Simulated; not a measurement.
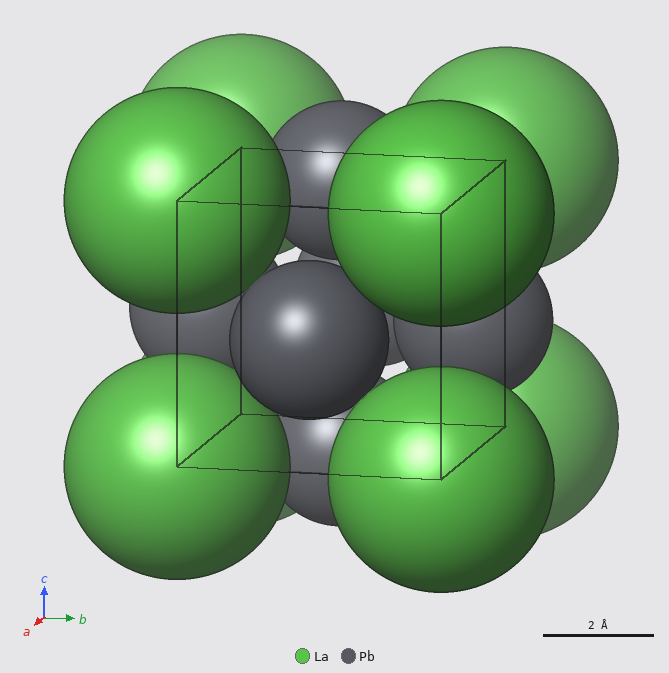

We look at a space-filling model of the crystal slightly off an axis. The lines enclose the conventional unit cell; boundary atoms appear with their images. Cell: a = 4.95 Å, b = 4.95 Å, c = 4.95 Å, α = 90.00°, β = 90.00°, γ = 90.00°.

The initial geometry was a structure type known for this compound. Earlier steps of the study, as a rule a relaxation of our own, may have changed the cell and positions, so they can lie some per cent off the listed ones. The program was used for an electronic-structure calculation on it.

**Characterise what is shown.**

It has the composition LaPb3. Space group: Pm-3m (No. 221). Lattice: primitive cubic. The arrangement is known as Cu₃Au (L1₂) type. The cell comprises 1 formula unit: 1 La, 3 Pb. Each La has twelve Pb in a cuboctahedral arrangement at about 3.5 Å. The coordination shell of Pb holds eight Pb and four La in a cuboctahedral arrangement (about 3.5 Å to Pb, 3.5 Å to La).

Results below were computed with DFT r2SCAN, scalar-relativistic, plane waves, PAW; the settings were a cutoff energy of 500 eV, 8×8×8 k-mesh, Gaussian smearing of 0.05 eV, no spin polarisation.

**What is the band gap, if any?**

No gap: in this calculation bands cross the Fermi level.

**How charged are the atoms, by the Bader scheme?**

La +1.37 e; Pb -0.46 e.

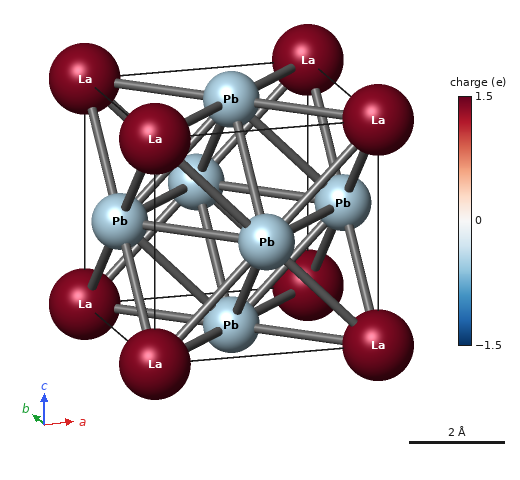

The atoms coloured by those charges. The run's cell of 4 atoms is drawn.

**Has the structure come to rest?**

Yes. All forces vanish to within 0.01 eV/Å. The pressure is 0.0 GPa, close to zero.

The r2SCAN single point behind this (4 atoms in its input) took 40 s (wall time) on 4 threads of Intel Xeon Platinum 8259CL (Skylake/Cascade Lake), with a peak memory of 0.95 GiB. Launch command: `dft run input.yaml --threads 4 --pin off --max-ram 7168MiB --backend cpu --events-out ev --progress --plain --runs-dir out`. The host was shared, so the time is rough. The program was a development build.
